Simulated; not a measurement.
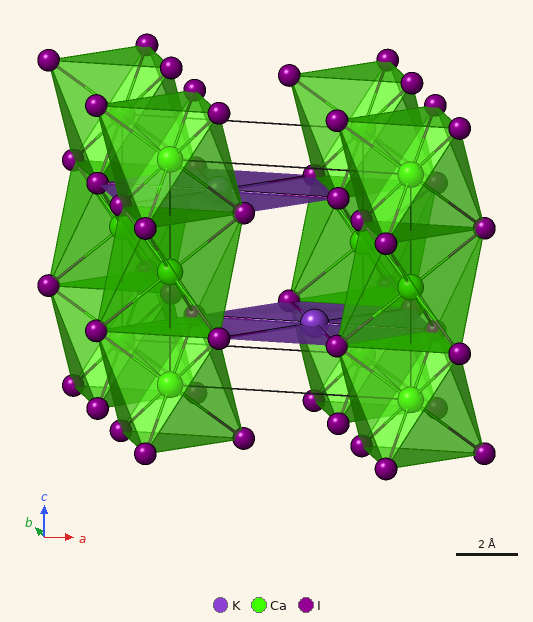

Figure 1. The structure as given in the input (polyhedral view of the cell of the calculation, seen slightly off an axis; polyhedra are completed across the faces of the cell). An atom can appear more than once, as a periodic image.

Run report: KCaI₃, geometry relaxation (part 1 of 2)

System: KCaI₃ (10 atoms in the cell).
Method: DFT PBE, scalar-relativistic, plane waves, PAW, no spin polarisation.

The structure was built on a prototype by a generator; it need not be a known phase. It belongs to a series of runs on one base structure; here: hexagonal perovskite (2H) type (P6_3/mmc, No. 194).

### Output
```
Engine: dft, x86_64-unknown-linux-gnu
Pseudopotentials: kind: paw
Pseudopotential: K, paw, valence charge 9, recommended cutoff 420 eV (normal), K.paw
Pseudopotential: Ca, paw, valence charge 10, recommended cutoff 420 eV (normal), Ca.paw
Pseudopotential: I, paw, valence charge 17, recommended cutoff 420 eV (normal), I.paw
Functional definition: PBE
  parameter kappa = 0.804
  parameter beta = 0.06672455060314922
  exchange = pbe_x(kappa = kappa, mu = beta*pi^2/3)
  correlation = pbe_c(beta = beta)
Crystal: 10 atoms, lattice volume = 467.254 Å³
Basis set: ecut = 420 eV, 9115 PW (Γ), exchange–correlation on 120×120×108 points (8 copies of the dense FFT grid, shifted against one another)
Bands: 84, of which v1, the nominal top of the filled ones, is band 70 counted from 1 (69 counted from 0)
Symmetry: 24 space group operations
Space group: P63/mmc (ITA 194), of the structure as read, at distance tolerance 7.8e-5 Å
k-points: 9 of 36
Non-local potential: K, projectors of the file, l = 0: 3, l = 1: 2, l = 2: 2
Non-local potential: Ca, projectors of the file, l = 0: 3, l = 1: 2, l = 2: 2
Non-local potential: I, projectors of the file, l = 0: 2, l = 1: 2, l = 2: 2, l = 3: 2
PAW form: soft (Blöchl's): semilocal exchange-correlation on the pseudo side does not see the compensation charge
PAW one-centre angular grid: K, 110 points (default); XC on 64 Gauss nodes
PAW one-centre angular grid: Ca, 110 points (default); XC on 64 Gauss nodes
PAW one-centre angular grid: I, 590 points (default); XC on 64 Gauss nodes
Initial density: superposition of atomic densities (neutral atoms: chi_scale 0, normalization atom), corrected by the library's trained network
Initial wavefunctions: pseudopotential atomic-orbital guess
Functional: x = pbe(κ = 0.804, μ = 0.2195149727645171), c = pbe(β = 0.06672455060314922)
SCF iter   1: F=—  HF=-51801.930856 eV  |F-HF|=—  |Δ(HF+E_count)|=         —  Δρ=7.58e-4  dr2=1.23e-2  ethr=1.77e-3  ⟨swp⟩=13.3  Hψ=4370  notcnv=0  defer=1
preconditioner: auto → Resta (q_TF=auto, 2.232 Å⁻¹)  ε∞=2.6  [insulator: Δε(μ)=3.121 eV  Ē_g=10.573 eV  σ=0.020 eV  W_gap=1.00  n_scr=82 (ndim 8)  ℏωp=13.3 eV  f_vac=0.211  D(μ)=0.00/eV (n_scr^D=0)  ε∞_Penn≈2.6]
SCF iter   2: F=—  HF=-51801.936174 eV  |F-HF|=—  |Δ(HF+E_count)|=   5.32e-3  Δρ=6.30e-4  dr2=6.78e-3  ethr=8.81e-6  ⟨swp⟩=3.3  Hψ=1660  notcnv=0  defer=57
SCF iter   3: F=—  HF=-51801.934920 eV  |F-HF|=—  |Δ(HF+E_count)|=   1.25e-3  Δρ=3.64e-4  dr2=1.77e-3  ethr=4.84e-6  ⟨swp⟩=2.0  Hψ=928  notcnv=0  defer=57
SCF iter   4: F=—  HF=-51801.934678 eV  |F-HF|=—  |Δ(HF+E_count)|=   2.42e-4  Δρ=1.92e-4  dr2=2.32e-4  ethr=1.26e-6  ⟨swp⟩=2.8  Hψ=947  notcnv=0  defer=57
SCF iter   5: F=—  HF=-51801.935493 eV  |F-HF|=—  |Δ(HF+E_count)|=   8.16e-4  Δρ=2.77e-4  dr2=1.70e-3  ethr=1.66e-7  ⟨swp⟩=3.0  Hψ=1600  notcnv=0  defer=57  recentre
SCF iter   6: F=—  HF=-51801.935039 eV  |F-HF|=—  |Δ(HF+E_count)|=   4.55e-4  Δρ=9.68e-5  dr2=2.35e-4  ethr=1.66e-7  ⟨swp⟩=2.0  Hψ=1343  notcnv=0  defer=57
SCF iter   7: F=—  HF=-51801.935037 eV  |F-HF|=—  |Δ(HF+E_count)|=   1.50e-6  Δρ=7.64e-5  dr2=1.39e-4  ethr=1.66e-7  ⟨swp⟩=1.0  Hψ=699  notcnv=0  defer=57
SCF iter   8: F=—  HF=-51801.934997 eV  |F-HF|=—  |Δ(HF+E_count)|=   4.03e-5  Δρ=2.84e-5  dr2=1.81e-5  ethr=9.96e-8  ⟨swp⟩=2.0  Hψ=855  notcnv=0  defer=57
SCF iter   9: F=—  HF=-51801.934835 eV  |F-HF|=—  |Δ(HF+E_count)|=   1.62e-4  Δρ=3.66e-6  dr2=2.64e-7  ethr=1.30e-8  ⟨swp⟩=2.0  Hψ=912  notcnv=0  defer=57
SCF iter  10: F=-51801.934835 eV  HF=-51801.934835 eV  |F-HF|=1.99e-9  |Δ(HF+E_count)|=   4.85e-8  Δρ=7.32e-7  dr2=3.36e-9  ethr=7.14e-11  ⟨swp⟩=17.3  Hψ=5990  notcnv=0
SCF 1 converged in 10 iterations: F = -51801.934835 eV  dr2 = 3.36e-9
  greatest PAW one-centre occupation: 0.999 electrons in one spin orbital (limit 2), on the I atom at site 9 (counted from 0), in its partial waves of l = 2
relax step   1: F+E_penalty+E_count = -51801.93483499 eV  Δ(F+E_penalty+E_count) = +0.000e0 eV  max|allowed force component| = 2.960e-3 eV/Å  Δτ_max = 0.0000 Å  P = +0.017 GPa  Ω = 467.254 Å³  (10 SCF iters, dr2 threshold 1.00e-7 eV, accepted)
Crystal: 10 atoms, lattice volume = 467.521 Å³
Initial density: handed on by an earlier stage of this run
Initial wavefunctions: those handed on with the density
iter 1 solved again at ethr=4.71e-8 eV; its pass at ethr=3.10e-3 eV (dr2=6.60e-5 eV) is discarded
SCF iter   1: F=—  HF=-51801.935757 eV  |F-HF|=—  |Δ(HF+E_count)|=         —  Δρ=7.47e-5  dr2=3.06e-5  ethr=4.71e-8  ⟨swp⟩=4.0  Hψ=3837  notcnv=0
preconditioner: auto → Resta (q_TF=auto, 2.232 Å⁻¹)  ε∞=2.6  [insulator: Δε(μ)=3.120 eV  Ē_g=10.576 eV  σ=0.020 eV  W_gap=1.00  n_scr=82 (ndim 8)  ℏωp=13.3 eV  f_vac=0.208  D(μ)=0.00/eV (n_scr^D=0)  ε∞_Penn≈2.6]
SCF iter   2: F=—  HF=-51801.935600 eV  |F-HF|=—  |Δ(HF+E_count)|=   1.58e-4  Δρ=4.00e-5  dr2=5.79e-6  ethr=2.18e-8  ⟨swp⟩=2.0  Hψ=908  notcnv=0
SCF iter   3: F=—  HF=-51801.935601 eV  |F-HF|=—  |Δ(HF+E_count)|=   1.58e-6  Δρ=1.22e-5  dr2=8.58e-7  ethr=4.13e-9  ⟨swp⟩=2.0  Hψ=1021  notcnv=0
SCF iter   4: F=—  HF=-51801.935602 eV  |F-HF|=—  |Δ(HF+E_count)|=   4.79e-7  Δρ=2.37e-6  dr2=4.52e-8  ethr=6.13e-10  ⟨swp⟩=2.0  Hψ=918  notcnv=0
SCF iter   5: F=-51801.935602 eV  HF=-51801.935602 eV  |F-HF|=1.73e-9  |Δ(HF+E_count)|=   4.21e-8  Δρ=6.65e-7  dr2=1.76e-9  ethr=2.39e-11  ⟨swp⟩=11.1  Hψ=5247  notcnv=0
SCF 2 converged in 5 iterations: F = -51801.935602 eV  dr2 = 1.76e-9
relax step   2: F+E_penalty+E_count = -51801.93560197 eV  Δ(F+E_penalty+E_count) = -7.670e-4 eV  max|allowed force component| = 1.917e-3 eV/Å  Δτ_max = 0.0007 Å  P = +0.014 GPa  Ω = 467.521 Å³  energy of the carried Pulay correction = -1.425e-5 eV  (5 SCF iters, dr2 threshold 3.35e-8 eV, accepted)
Crystal: 10 atoms, lattice volume = 468.346 Å³
Basis set: ecut = 420 eV, 9151 PW (Γ), exchange–correlation on 120×120×108 points (8 copies of the dense FFT grid, shifted against one another)
iter 1 solved again at ethr=2.39e-7 eV; its pass at ethr=3.10e-3 eV (dr2=3.35e-4 eV) is discarded
SCF iter   1: F=—  HF=-51801.936385 eV  |F-HF|=—  |Δ(HF+E_count)|=         —  Δρ=1.71e-4  dr2=2.34e-4  ethr=2.39e-7  ⟨swp⟩=3.4  Hψ=4016  notcnv=0
preconditioner: auto → Resta (q_TF=auto, 2.231 Å⁻¹)  ε∞=2.6  [insulator: Δε(μ)=3.113 eV  Ē_g=10.576 eV  σ=0.020 eV  W_gap=1.00  n_scr=82 (ndim 8)  ℏωp=13.3 eV  f_vac=0.208  D(μ)=0.00/eV (n_scr^D=0)  ε∞_Penn≈2.6]
SCF iter   2: F=—  HF=-51801.936337 eV  |F-HF|=—  |Δ(HF+E_count)|=   4.84e-5  Δρ=8.80e-5  dr2=2.65e-5  ethr=1.67e-7  ⟨swp⟩=2.0  Hψ=918  notcnv=0
SCF iter   3: F=—  HF=-51801.936338 eV  |F-HF|=—  |Δ(HF+E_count)|=   1.01e-6  Δρ=3.42e-5  dr2=5.78e-6  ethr=1.89e-8  ⟨swp⟩=2.4  Hψ=940  notcnv=0
SCF iter   4: F=—  HF=-51801.936207 eV  |F-HF|=—  |Δ(HF+E_count)|=   1.31e-4  Δρ=5.88e-6  dr2=2.49e-7  ethr=4.13e-9  ⟨swp⟩=2.0  Hψ=1095  notcnv=0
SCF iter   5: F=—  HF=-51801.936207 eV  |F-HF|=—  |Δ(HF+E_count)|=   1.60e-7  Δρ=1.89e-6  dr2=1.72e-8  ethr=1.78e-10  ⟨swp⟩=2.0  Hψ=1386  notcnv=0
SCF iter   6: F=-51801.936207 eV  HF=-51801.936207 eV  |F-HF|=1.56e-9  |Δ(HF+E_count)|=   1.96e-8  Δρ=3.57e-7  dr2=6.88e-10  ethr=1.14e-11  ⟨swp⟩=10.8  Hψ=4830  notcnv=0
SCF 3 converged in 6 iterations: F = -51801.936207 eV  dr2 = 6.88e-10
relax step   3: F+E_penalty+E_count = -51801.93620693 eV  Δ(F+E_penalty+E_count) = -6.050e-4 eV  max|allowed force component| = 1.184e-3 eV/Å  Δτ_max = 0.0020 Å  P = +0.004 GPa  Ω = 468.346 Å³  energy of the carried Pulay correction = -5.914e-5 eV  (6 SCF iters, dr2 threshold 1.59e-8 eV, accepted)
Initial wavefunctions: pseudopotential atomic-orbital guess (no wavefunctions were taken with the density)
iter 1 solved again at ethr=4.02e-6 eV; its pass at ethr=3.10e-3 eV (dr2=5.62e-3 eV) is discarded
SCF iter   1: F=—  HF=-51801.924226 eV  |F-HF|=—  |Δ(HF+E_count)|=         —  Δρ=1.73e-4  dr2=5.33e-6  ethr=4.02e-6  ⟨swp⟩=4.2  Hψ=6055  notcnv=0
eigensolver tolerance schedule: the retry pair's looser diagonalisation over-reported the residual by 1052.93 of it (diagonalisation noise at an unbounded share of the residual, at the tolerance the schedule requests for it); recorded, not acted on — ethr = c·dr2/N_el stays at c = 1.0e-1
preconditioner: auto → Resta (q_TF=auto, 2.231 Å⁻¹)  ε∞=2.6  [insulator: Δε(μ)=3.112 eV  Ē_g=10.574 eV  σ=0.020 eV  W_gap=1.00  n_scr=82 (ndim 8)  ℏωp=13.3 eV  f_vac=0.208  D(μ)=0.00/eV (n_scr^D=0)  ε∞_Penn≈2.6]
SCF iter   2: F=—  HF=-51801.933076 eV  |F-HF|=—  |Δ(HF+E_count)|=   8.85e-3  Δρ=8.70e-5  dr2=1.55e-6  ethr=3.81e-9  ⟨swp⟩=3.0  Hψ=1806  notcnv=0
SCF iter   3: F=—  HF=-51801.935558 eV  |F-HF|=—  |Δ(HF+E_count)|=   2.48e-3  Δρ=4.09e-5  dr2=3.22e-7  ethr=1.11e-9  ⟨swp⟩=2.0  Hψ=1081  notcnv=0
SCF iter   4: F=—  HF=-51801.936220 eV  |F-HF|=—  |Δ(HF+E_count)|=   6.62e-4  Δρ=1.19e-5  dr2=5.76e-8  ethr=2.30e-10  ⟨swp⟩=2.0  Hψ=1098  notcnv=0
SCF iter   5: F=—  HF=-51801.936280 eV  |F-HF|=—  |Δ(HF+E_count)|=   6.03e-5  Δρ=7.65e-7  dr2=6.10e-9  ethr=4.11e-11  ⟨swp⟩=2.0  Hψ=1081  notcnv=0
SCF iter   6: F=—  HF=-51801.936280 eV  |F-HF|=—  |Δ(HF+E_count)|=   4.42e-8  Δρ=3.16e-7  dr2=1.37e-9  ethr=4.36e-12  ⟨swp⟩=2.0  Hψ=963  notcnv=0
SCF iter   7: F=-51801.936280 eV  HF=-51801.936280 eV  |F-HF|=7.28e-12  |Δ(HF+E_count)|=   1.09e-9  Δρ=6.86e-8  dr2=2.98e-11  ethr=1.00e-12  ⟨swp⟩=6.9  Hψ=4550  notcnv=0
SCF 4 converged in 7 iterations: F = -51801.936280 eV  dr2 = 2.98e-11
relax step   4: F+E_penalty+E_count = -51801.93628026 eV  Δ(F+E_penalty+E_count) = -7.332e-5 eV  max|allowed force component| = 1.189e-3 eV/Å  Δτ_max = 0.0000 Å  P = +0.004 GPa  Ω = 468.346 Å³  stress off target by 4.34e-3 GPa  SCF on the basis re-selected at this cell (its energy is not comparable with the rows above)  (7 SCF iters)
```

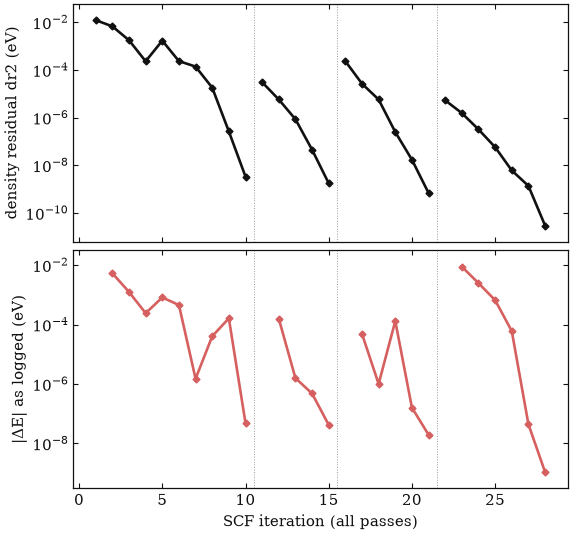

Figure 2. Convergence of the self-consistent field: density residual dr2 and size of the energy change against the SCF iteration. The dotted lines part the SCF passes of the relaxation: geometry steps, rejected trials and re-solves on a re-selected basis. The passes take 10, 5, 6 and 7 iterations.

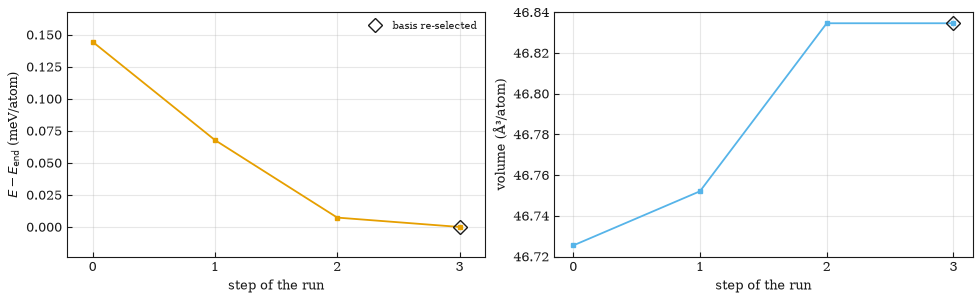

Figure 3. Progress of the relaxation, step by step (the first geometry is step 0 here and step 1 in the log).

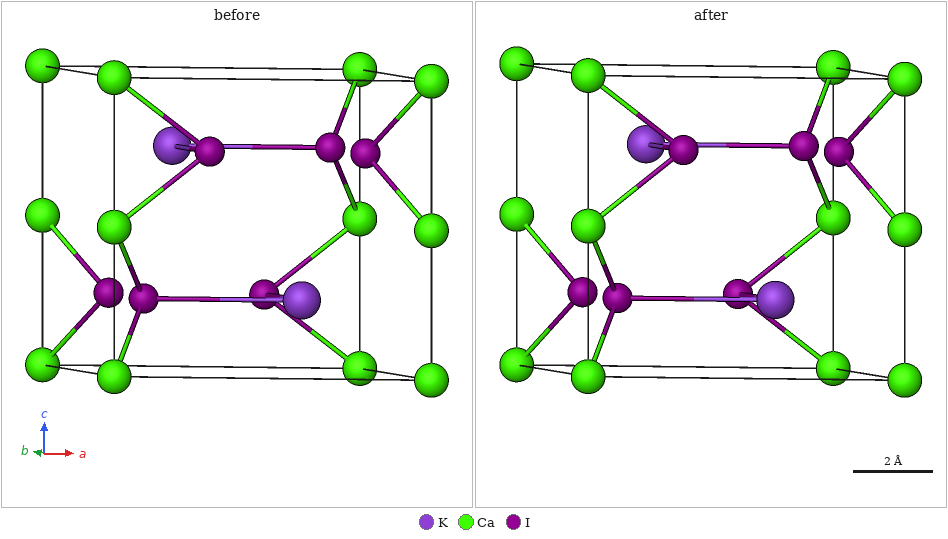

Figure 4. Before (left) and after (right) the relaxation, at one scale (ball-and-stick view of the cell of the calculation, seen at an oblique angle). No atom moves by more than 0.005 Å relative to the cell. The drawn cell changes as follows: a = b 8.435 → 8.415 Å (−0.2 %), c 7.583 → 7.636 Å (+0.7 %); the volume changes by +0.2 %. Among the contacts that change: K1–I10 4.218 → 4.208 Å. The space group stays P6_3/mmc (No. 194). Over 2 geometry steps the energy falls by 0.1 meV per atom. The largest force component goes from 0.003 to 0.0012 eV/Å. The pressure goes from 0.02 to 0.00 GPa. A last SCF at the same geometry on a re-selected plane-wave basis shifts the energy by next to nothing (0.0 meV per atom). (Atoms are counted from 1 in the order of the input.)

```
basis re-selected at this cell: Δ(F+E_penalty+E_count) = -7.332e-5 eV, ΔP = -0.000 GPa vs the last step (what re-selecting the basis moved, of the pressure what is left beyond the Pulay correction that the steps carried, after the strain that the cell walked since its last selection, with what the two solves' SCF thresholds leave and, on support functions, any second-order correction that the steps lacked; it is no measure of the basis error at this ecutwfc). This SCF's stress stands 4.34e-3 GPa from its target on what of the cell is left free (relax.cell.stress_tol is 5.00e-2 GPa) and its largest allowed force component is 1.19e-3 eV/Å (relax.f_tol is 1.00e-2 eV/Å): within both
SCF converged after 7 iterations
Free energy (F): -51801.936280 eV
Harris-Foulkes:  -51801.936280 eV  (|F-HF|=7.28e-12)
Internal energy: -51801.936280 eV  (E = F + TS)
E sigma→0 (E₀):  -51801.936280 eV
Fermi energy:    4.393274 eV
--- Per-component energies (eV) ---
  E_band       = -3067.280626
  E_kinetic    = 2193.726645
  E_local      = -17386.583732  (includes V_loc(G=0)·N_el)
  E_nonlocal   = -390.059923
  E_hartree    = 8325.563567
  E_xc         = -1312.953196
  E_vxc        = -1443.250203  (∫ρ·V_xc dr)
  E_paw        = -32181.248123  (= ΣΔE_a)
  E_vpaw       = -2692.241013  (= ΣTr[D̂ρ^β])
  E_aug_tail   = -0.000078  (compensation charges beyond the density's cutoff)
  E_ewald      = -11050.381439
  E_smearing   = -0.000000  (= −TS)
  E_closure    = 0.000000  (closes the sum)
  Σ components = -51801.936280   (vs F -51801.936280, Δ=0.00e0)
--- Forces (eV/Å), atoms counted from 1 ---
  atom   1  K      0.00000000    -0.00000000     0.00000000
  atom   2  K      0.00000000     0.00000000    -0.00000000
  atom   3  Ca     0.00000000     0.00000000     0.00000000
  atom   4  Ca     0.00000000     0.00000000    -0.00000000
  atom   5  I      0.00000000     0.00118895    -0.00000000
  atom   6  I     -0.00102966     0.00059448     0.00000000
  atom   7  I     -0.00000000    -0.00118895     0.00000000
  atom   8  I      0.00102966    -0.00059448    -0.00000000
  atom   9  I     -0.00102966    -0.00059448     0.00000000
  atom  10  I      0.00102966     0.00059448    -0.00000000
  max |Σ_I F_I| component: 2.17e-18 eV/Å
--- Stress (GPa, compression-positive) ---
        0.003732       0.000000       0.000000
        0.000000       0.003732       0.000000
        0.000000       0.000000       0.004336
  P = ⅓ Tr σ = 0.0039 GPa (0.039 kbar)
--- Band table (eV; the first three rows and the last of 9) ---
```

Run time: the PBE cell relaxation behind this (10 atoms in its input) took 46 s on one thread of Intel Xeon 6975P-C (Granite Rapids), with a peak memory of 0.86 GiB. Command: `dft run input.yaml --threads 1 --pin off --max-ram 2560MiB --backend cpu --events-out ev --progress --plain --runs-dir out`. The host was shared with other jobs. The program was a development build.
